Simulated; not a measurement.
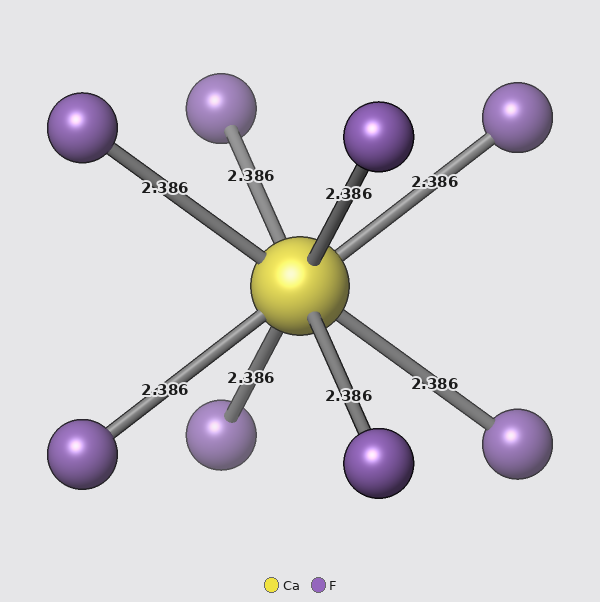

The surroundings of site Ca1 (at 0.000, 0.000, 0.000) in CaF2 (Fm-3m), with bond lengths in Å.

Source of the atomic positions: the geometry relaxed with the program, DFT, PBE, PAW with the program's default frozen-core files, scalar-relativistic; the starting structure was generated, so it need not be a known form of this composition.

```xyz
12
Lattice="5.5109 0.0000 0.0000 0.0000 5.5109 0.0000 0.0000 0.0000 5.5109" Properties=species:S:1:pos:R:3 pbc="T T T"
Ca    0.0000    0.0000    0.0000
F     1.3777    4.1332    4.1332
F     1.3777    1.3777    4.1332
Ca    0.0000    2.7555    2.7555
F     1.3777    1.3777    1.3777
F     1.3777    4.1332    1.3777
Ca    2.7555    0.0000    2.7555
F     4.1332    4.1332    1.3777
F     4.1332    1.3777    1.3777
Ca    2.7555    2.7555    0.0000
F     4.1332    1.3777    4.1332
F     4.1332    4.1332    4.1332
```

Bond valence s = exp((R0 − d)/b), R0 fitted to published crystal structures with b = 0.37 Å; R0 in Å: Ca2+–F 1.845.

Question: Calculate the bond-valence sum of Ca1 from the bonds drawn.

Answer: 8 × 0.232 = 1.85 v.u., against a formal valence of 2: underbonded (bonds long for this ion) by 0.15.

Question: And over the whole structure?

Answer:
```
site              x, y, z  formal valence  bond-valence sum  difference
 Ca1  0.000, 0.000, 0.000              +2              1.87       -0.13
  F1  0.250, 0.750, 0.750              −1              0.93       -0.07
```

These sums include all anions within 5 Å. The global instability index (root mean square of the differences over all atoms) is 0.09 v.u.: little strain. Cells relaxed with PBE tend to have slightly long bonds, which would lower such sums; a cell held at other lengths needn't follow.

The run behind this (3 atoms in its input) took 21 s of wall time on one thread (processor not recorded). The program was a development build.
